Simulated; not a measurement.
**Single-point calculation, with input and output: PaCl$_{4}$ (part 2 of 2)**

Continued. System: PaCl$_{4}$ (10 atoms in the cell). Method: DFT PBE+U+J, scalar-relativistic, plane waves, PAW, U = 3 eV, J = 0.9 eV on Pa atom 1 f; U = 3 eV, J = 0.9 eV on Pa atom 2 f, spin-polarised; cutoff 420 eV, 4×4×4 k-mesh, Gaussian smearing of 0.05 eV, collinear spins. The structure was built on a prototype by a generator; it need not be a known phase. It belongs to a series of runs on one base structure; here: natural orbitals of the symmetric run, filled by rank.

Geometry of the input (Å; fractional positions):
```
-4.1760  4.1760  3.7630
4.1760  -4.1760  3.7630
4.1760  4.1760  -3.7630
Pa 0.0000  0.0000  0.0000
Pa 0.7500  0.2500  0.5000
Cl 0.2386  0.9261  0.3125
Cl 0.6136  0.9261  0.6875
Cl 0.6761  0.8636  0.1875
Cl 0.6761  0.4886  0.8125
Cl 0.1364  0.3239  0.8125
Cl 0.5114  0.3239  0.1875
Cl 0.0739  0.3864  0.3125
Cl 0.0739  0.7614  0.6875
```

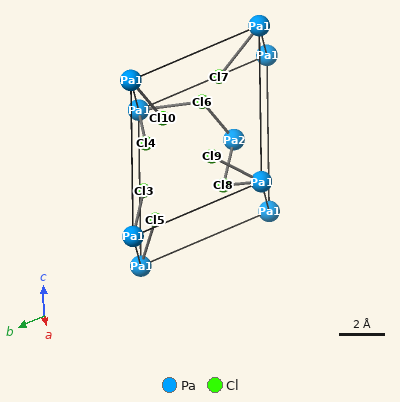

*The input geometry (ball-and-stick view of the cell of the calculation, seen at an oblique angle; atoms are numbered from 1 in the order of the input).*

## Output, continued
```
  k-point 2 ↑: bands = ["-36.2815", "-36.2815", "-13.2924", "-13.2924", "-13.2137", "-13.2137", "-12.9044", "-12.9044", "-9.0274", "-9.0274", "-8.8904", "-8.8904", "-8.8416", "-8.8416", "-8.3828", "-8.3828", "1.1645", "1.1645", "1.4540", "1.4540", "1.6185", "1.6185", "2.1146", "2.1146", "2.1457", "2.1457", "2.3558", "2.3558", "2.6108", "2.6108", "3.0108", "3.0108", "3.2268", "3.2268", "3.4651", "3.4651", "3.4764", "3.4764", "3.9926", "3.9926", "5.4362", "5.4362", "7.3575", "7.3575", "7.3590", "7.3590", "7.5864", "7.5864", "8.3355", "8.3355", "8.4842", "8.4842"]
  k-point 12 ↓: bands = ["-35.7374", "-35.7374", "-13.0352", "-13.0352", "-12.6221", "-12.6221", "-12.5845", "-12.5845", "-9.4684", "-9.4684", "-8.7750", "-8.7750", "-8.5529", "-8.5529", "-8.1972", "-8.1972", "0.6619", "0.6619", "1.2253", "1.2253", "1.3503", "1.3503", "1.9185", "1.9185", "2.6597", "2.6597", "2.7467", "2.7467", "3.0384", "3.0384", "3.2445", "3.2445", "3.2967", "3.2967", "3.3086", "3.3086", "3.5327", "3.5327", "4.0852", "4.0852", "7.9067", "7.9067", "7.9249", "7.9249", "8.1232", "8.1232", "8.2780", "8.2780", "8.3515", "8.3515", "8.4526", "8.4526"]
Bands: 59, of which v1, the nominal top of the filled ones, is band 41 counted from 1 (40 counted from 0)
Initial density: handed on by an earlier stage of this run
Starting moments: Σ|m| = 2 μB on 2 of 10 sites; this step starts from the density that it was given
iter 1 solved again at ethr=2.92e-8 eV; its pass at ethr=3.10e-3 eV (dr2=2.39e-5 eV) is discarded
SCF iter   1: F=—  HF=-35948.769900 eV  |F-HF|=—  |Δ(HF+E_count)|=         —  Δρ=1.76e-6 (↑1.76e-6 ↓1.56e-6)  dr2=5.68e-8  dr2_m=2.13e-9  M=2.000 μB ∫|m|=2.315 μB  β_m=0.30  ethr=2.92e-8  ⟨swp⟩=4.0  Hψ=11182  notcnv=0
preconditioner: auto → Resta (q_TF=auto, 2.247 Å⁻¹)  ε∞=4.6  [insulator: Δε(μ)=1.491 eV  Ē_g=10.644 eV  σ=0.050 eV  W_gap=1.00  n_scr=46 (ndim 8)  ℏωp=20.2 eV  f_vac=0.060  D(μ)=0.00/eV (n_scr^D=0)  ε∞_Penn≈4.6]
spin=Collinear: Resta preconditioning applied to the charge; magnetization (m = ρ↑ − ρ↓) channel mixes plain (no charge-response kernel on spin).
SCF iter   2: F=-35948.769900 eV  HF=-35948.769900 eV  |F-HF|=1.41e-8  |Δ(HF+E_count)|=  8.08e-10  Δρ=1.35e-6 (↑1.35e-6 ↓1.34e-6)  dr2=3.62e-8  dr2_m=1.34e-9  M=2.000 μB ∫|m|=2.315 μB  ethr=6.92e-11  ⟨swp⟩=11.7  Hψ=9857  notcnv=0
SCF 2 converged in 2 iterations: F = -35948.769900 eV  dr2 = 3.62e-8
```

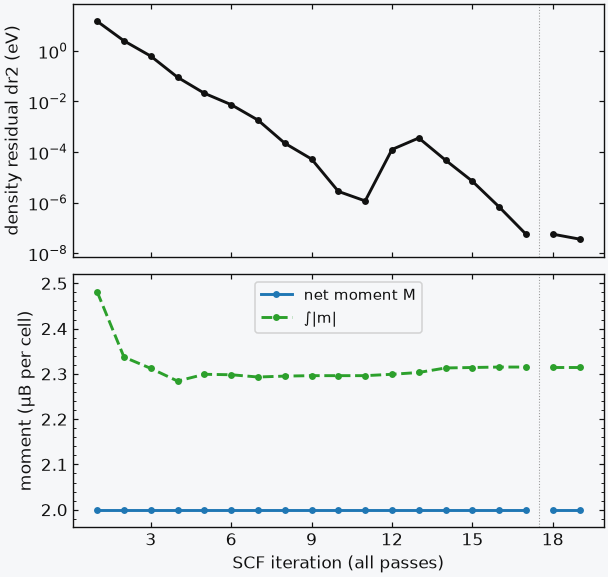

*Convergence of the self-consistent field: density residual dr2 and magnetic moment against the SCF iteration. The dotted line parts a first SCF on fewer bands from the closing SCF on all bands, which starts from the first one's density.*

The passes take 17 and 2 iterations. The net moment stays at 2.0 μB per cell.

```
SCF converged after 19 iterations (17 of them on 52 bands)
Magnetization: 2.0000 μB (42.0000 up, 40.0000 down)
Absolute magnetization: 2.2762 μB (∫|ρ↑−ρ↓|, with the PAW one-centre terms)
Spin contamination: 0.0151 ħ² per cell (⟨S²⟩ above its minimum at these occupations)
Per-site moments (μB) at R_I (Å): [(0.9104897535243732, 1.1007875596886598), (0.9104897535243731, 1.1007875596886596), (-0.012958178253268206, 1.10078755968866), (-0.012958178253268168, 1.1007875596886598), (-0.0129581782532682, 1.1007875596886603), (-0.012958178253268166, 1.1007875596886596), (-0.012958178253268072, 1.1007875596886605), (-0.012958178253268126, 1.1007875596886596), (-0.012958178253268074, 1.10078755968866), (-0.012958178253268105, 1.10078755968866)]
Free energy (F): -35948.769900 eV
Harris-Foulkes:  -35948.769900 eV  (|F-HF|=1.41e-8)
Internal energy: -35948.769900 eV  (E = F + TS)
E sigma→0 (E₀):  -35948.769900 eV
Fermi energy:    6.409266 eV
--- Per-component energies (eV) ---
  E_band       = -304.930917
  E_kinetic    = 1782.106746
  E_local      = -3438.799477  (includes V_loc(G=0)·N_el)
  E_nonlocal   = 620.948006
  E_hartree    = 1123.414550
  E_xc         = -1323.477571
  E_vxc        = -1327.481743  (∫ρ·V_xc dr)
  E_hubbard    = 1.281206  (on-site DFT+U / exact-exchange correction)
  E_vhub       = -1.074471  (the Hubbard potential's part of the band-sum identity)
  E_paw        = -30202.874864  (= ΣΔE_a)
  E_vpaw       = -187.451223  (= ΣTr[D̂ρ^β])
  E_aug_tail   = 0.000732  (compensation charges beyond the density's cutoff)
  E_ewald      = -4511.369228
  E_smearing   = -0.000000  (= −TS)
  E_closure    = 0.000000  (closes the sum)
  Σ components = -35948.769900   (vs F -35948.769900, Δ=0.00e0)
--- DFT+U+J on-site energies (Liechtenstein; fll double counting; per corrected site; eV) ---
  site 0 (l=f): U=3.0000  J=0.9000  Tr N=1.7319  E_int=2.408645  E_dc=1.768042  E_U=0.640603
  site 1 (l=f): U=3.0000  J=0.9000  Tr N=1.7319  E_int=2.408645  E_dc=1.768042  E_U=0.640603
--- Specified on-site occupations, and those of the state reported ---
  electrons in the specified blocks: 2.4600 specified, 3.4637 found
  site 0 (l=f) ↑: largest change of an orbital's occupation 0.0888; electrons 1.0900 specified, 1.3798 found; spectral distance 0.1354
  site 1 (l=f) ↑: largest change of an orbital's occupation 0.0888; electrons 1.0900 specified, 1.3798 found; spectral distance 0.1354
  site 0 (l=f) ↓: largest change of an orbital's occupation 0.0622; electrons 0.1400 specified, 0.3521 found; spectral distance 0.1006
  site 1 (l=f) ↓: largest change of an orbital's occupation 0.0622; electrons 0.1400 specified, 0.3521 found; spectral distance 0.1006
--- Forces (eV/Å), atoms counted from 1 ---
  atom   1  Pa    -0.00000000     0.00000000     0.00000000
  atom   2  Pa    -0.00000000     0.00000000     0.00000000
  atom   3  Cl     0.00000000     0.11202243    -0.07837962
  atom   4  Cl    -0.00000000    -0.11202243    -0.07837962
  atom   5  Cl    -0.11202243     0.00000000    -0.07837962
  atom   6  Cl     0.11202243     0.00000000    -0.07837962
  atom   7  Cl     0.00000000     0.11202243     0.07837962
  atom   8  Cl     0.00000000    -0.11202243     0.07837962
  atom   9  Cl     0.11202243    -0.00000000     0.07837962
  atom  10  Cl    -0.11202243     0.00000000     0.07837962
  max |Σ_I F_I| component: 2.78e-17 eV/Å
--- Stress (GPa, compression-positive) ---
        2.867774      -0.000000       0.000000
       -0.000000       2.867774       0.000000
       -0.000000      -0.000000       2.410379
  P = ⅓ Tr σ = 2.7153 GPa (27.153 kbar)
--- Band table (eV; the first three rows and the last of 26) ---
  k-point 0 ↑: bands = ["-36.2845", "-36.2783", "-13.3736", "-13.3736", "-13.0812", "-13.0029", "-13.0029", "-12.9437", "-9.7569", "-9.0676", "-9.0584", "-8.6062", "-8.6059", "-8.6059", "-8.2306", "-8.2306", "0.4303", "0.5071", "1.0555", "1.0555", "1.2576", "1.3615", "1.5048", "2.1237", "2.2478", "2.4484", "2.7302", "2.7302", "3.1433", "3.1433", "3.2463", "3.4519", "3.4519", "3.5091", "3.5091", "3.5849", "3.9103", "3.9103", "3.9903", "4.3489", "5.1836", "5.6643", "7.1654", "7.4410", "7.4410", "7.4995", "7.6680", "7.6680", "8.2070", "8.4401", "8.4401", "8.4511", "8.4511", "8.4630", "8.8363", "9.2182", "9.2182", "9.4411", "10.1227"]
  k-point 1 ↑: bands = ["-36.2836", "-36.2793", "-13.3634", "-13.3305", "-13.1461", "-13.0719", "-13.0158", "-12.8720", "-9.5419", "-9.0312", "-9.0030", "-8.6983", "-8.6815", "-8.5295", "-8.4688", "-8.2695", "0.6907", "0.8244", "1.1266", "1.2360", "1.4796", "1.6982", "1.7814", "1.8478", "1.9862", "2.4863", "2.6687", "2.8223", "2.8423", "2.8614", "3.1160", "3.1886", "3.3966", "3.4731", "3.4968", "3.4989", "3.5888", "3.7806", "3.8230", "4.2392", "5.2657", "5.5948", "7.2404", "7.3661", "7.4190", "7.5128", "7.5205", "7.6540", "8.2488", "8.3962", "8.4632", "8.4662", "8.4750", "8.5114", "8.8814", "9.2722", "9.3026", "9.3413", "10.3587"]
  k-point 2 ↑: bands = ["-36.2815", "-36.2815", "-13.2924", "-13.2924", "-13.2136", "-13.2136", "-12.9043", "-12.9043", "-9.0274", "-9.0274", "-8.8904", "-8.8904", "-8.8416", "-8.8416", "-8.3828", "-8.3828", "1.1645", "1.1645", "1.4540", "1.4540", "1.6185", "1.6185", "2.1146", "2.1146", "2.1457", "2.1457", "2.3558", "2.3558", "2.6108", "2.6108", "3.0108", "3.0108", "3.2269", "3.2269", "3.4651", "3.4651", "3.4764", "3.4764", "3.9926", "3.9926", "5.4362", "5.4362", "7.3575", "7.3575", "7.3590", "7.3590", "7.5864", "7.5864", "8.3355", "8.3355", "8.4842", "8.4842", "8.5138", "8.5138", "9.0532", "9.0532", "9.7502", "9.7502", "9.7821"]
  k-point 12 ↓: bands = ["-35.7373", "-35.7373", "-13.0351", "-13.0351", "-12.6221", "-12.6221", "-12.5845", "-12.5845", "-9.4684", "-9.4684", "-8.7750", "-8.7750", "-8.5529", "-8.5529", "-8.1972", "-8.1972", "0.6619", "0.6619", "1.2254", "1.2254", "1.3503", "1.3503", "1.9185", "1.9185", "2.6597", "2.6597", "2.7467", "2.7467", "3.0384", "3.0384", "3.2445", "3.2445", "3.2967", "3.2967", "3.3086", "3.3086", "3.5328", "3.5328", "4.0852", "4.0852", "7.9067", "7.9067", "7.9249", "7.9249", "8.1232", "8.1232", "8.2781", "8.2781", "8.3515", "8.3515", "8.4527", "8.4527", "9.5899", "9.5899", "9.7656", "9.7656", "10.0920", "10.0920", "10.1354"]
Occupation matrices written to [file]
--- Löwdin populations: 10 sites ---
  site symbol       q [e]    m [muB]
     0     Pa     12.3607     1.0634
     1     Pa     12.3607     1.0634
     2     Cl      7.1222    -0.0175
     3     Cl      7.1222    -0.0175
     4     Cl      7.1222    -0.0175
     5     Cl      7.1222    -0.0175
     6     Cl      7.1222    -0.0175
     7     Cl      7.1222    -0.0175
     8     Cl      7.1222    -0.0175
     9     Cl      7.1222    -0.0175
  spilling = 0.003669 (of n_electrons = 82.000000)
--- Occupation matrices: 2 shells (run DFT+U table (all-electron-ortho-atomic); ε = 2.81e-3) ---
  Pa0 f_5F: site group D2d (-42m)
  Pa0 f_5F up     Tr n = 1.3798  λ = 0.039 0.039 0.042 0.047 0.109 0.109 0.995  [3× z3 0.33 E(0.67) | z(x2-y2) 1.00 A1(1.00) | 2× x(x2-3y2) 0.29 E(1.00) | xyz 1.00 A2(1.00)]
  Pa0 f_5F dn     Tr n = 0.3521  λ = 0.014 0.035 0.043 0.043 0.052 0.082 0.082  [xyz 1.00 A2(1.00) | z3 1.00 B2(1.00) | 2× xz2 0.27 E(1.00) | z(x2-y2) 1.00 A1(1.00) | 2× x(x2-3y2) 0.27 E(1.00)]
  specified occupation → Pa0 f_5F up: matrix, ‖Δ‖_F = 0.1354, Tr Δ = -0.2898, displaced = 0.1449, d_λ = 0.1354; orbital distance = 0.0000
  specified occupation → Pa0 f_5F dn: matrix, ‖Δ‖_F = 0.1006, Tr Δ = -0.2121, displaced = 0.1123, d_λ = 0.1006; orbital distance = 0.0000
  Pa1 f_5F: site group D2d (-42m)
  Pa1 f_5F up     Tr n = 1.3798  λ = 0.039 0.039 0.042 0.047 0.109 0.109 0.995  [3× z3 0.33 E(0.67) | z(x2-y2) 1.00 A1(1.00) | 2× x(x2-3y2) 0.29 E(1.00) | xyz 1.00 A2(1.00)]
  Pa1 f_5F dn     Tr n = 0.3521  λ = 0.014 0.035 0.043 0.043 0.052 0.082 0.082  [xyz 1.00 A2(1.00) | z3 1.00 B2(1.00) | 2× xz2 0.27 E(1.00) | z(x2-y2) 1.00 A1(1.00) | 2× x(x2-3y2) 0.27 E(1.00)]
  specified occupation → Pa1 f_5F up: matrix, ‖Δ‖_F = 0.1354, Tr Δ = -0.2898, displaced = 0.1449, d_λ = 0.1354; orbital distance = 0.0000
  specified occupation → Pa1 f_5F dn: matrix, ‖Δ‖_F = 0.1006, Tr Δ = -0.2121, displaced = 0.1123, d_λ = 0.1006; orbital distance = 0.0000
  Tr n, λ and their labels are of the run-group-symmetrised matrices; stabiliser: 16 of 32 elements of G0×{1,Θ} (closed), max defect 7.1e-16 at τ = 6.0e-4
```

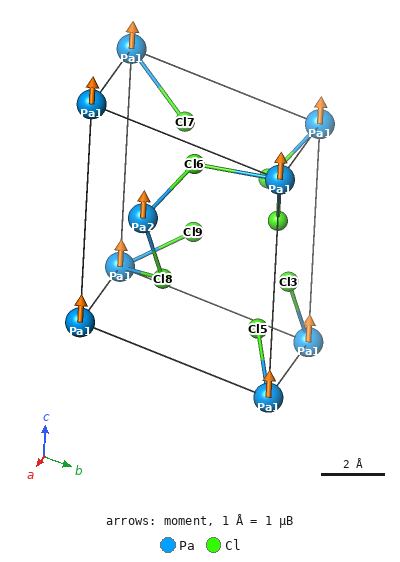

*Magnetic moments of the sites as orange arrows (ball-and-stick view of the cell of the calculation, seen slightly off an axis; atoms are numbered from 1 in the order of the input); small moments hardly show. The run is collinear, so the axis drawn is arbitrary.*

Site moments: Pa1, Pa2 (0.91 μB). They are counted near the atoms and needn't add up to the moment of the cell.

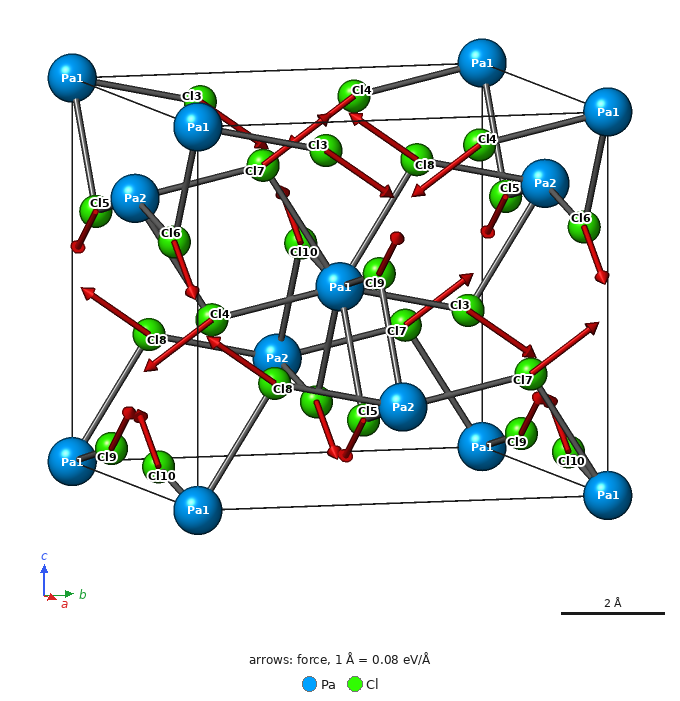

*Forces on the atoms as red arrows (ball-and-stick view of the cell 2 times as large as that of the calculation, set on its symmetry axes, seen slightly off an axis; atoms are numbered from 1 in the order of the input).*

The largest act on all 8 Cl atoms (0.14 eV/Å). The geometry is not a stationary point of this energy.

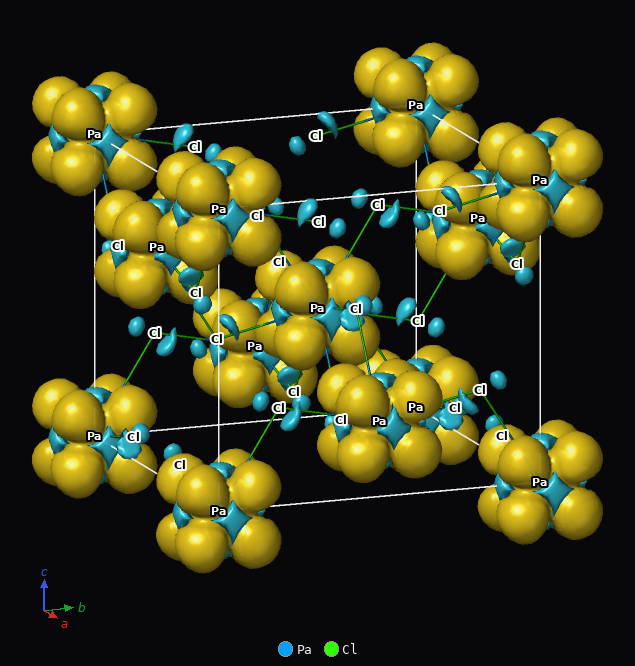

*Isosurfaces of the spin density (up minus down) at +0.008 (yellow) and −0.008 e/Å³ (cyan), seen slightly off an axis. Sticks mark near contacts. The outline is the cell set on symmetry axes.*

The cell of the calculation (10 atoms) carries 2.0 μB net. In a PAW calculation such maps are meaningful between the atoms, not at the nuclei.

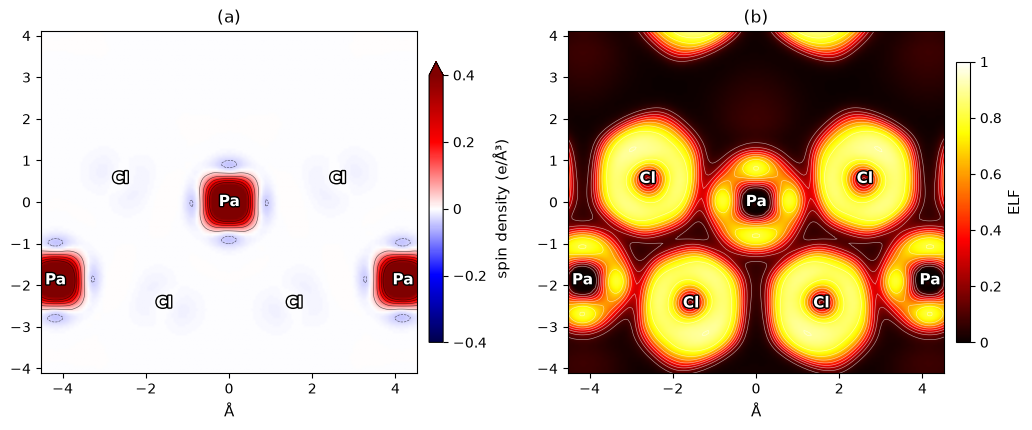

*(a) spin density; (b) electron localisation function on the (010) plane of the conventional cell.*

The section cuts through Pa and Cl sites. Pa–Cl (2.67 Å): the ELF peaks at about 0.85 in the valence shell of Cl, 0.8 Å from its nucleus, and drops to about 0.30 between the two atoms. Pa–Cl (2.90 Å): the ELF peaks at about 0.85 in the valence shell of Cl, 0.8 Å from its nucleus, and drops to about 0.20 between the two atoms. The strong features right at Pa lie inside the PAW spheres (semicore, d or f shells) and say nothing about bonding. The cell of the calculation (10 atoms) carries 2.0 μB net.

Time and hardware: the run behind this (10 atoms in its input) took 14 s of wall time on 8 threads of Arm Neoverse V1, with a peak memory of 1.3 GiB. Launch command: `dft run input.yaml --threads 8 --pin off --max-ram 12288MiB --backend cpu --events-out ev --progress --plain --runs-dir out`. The host was shared, and the program was a development build.
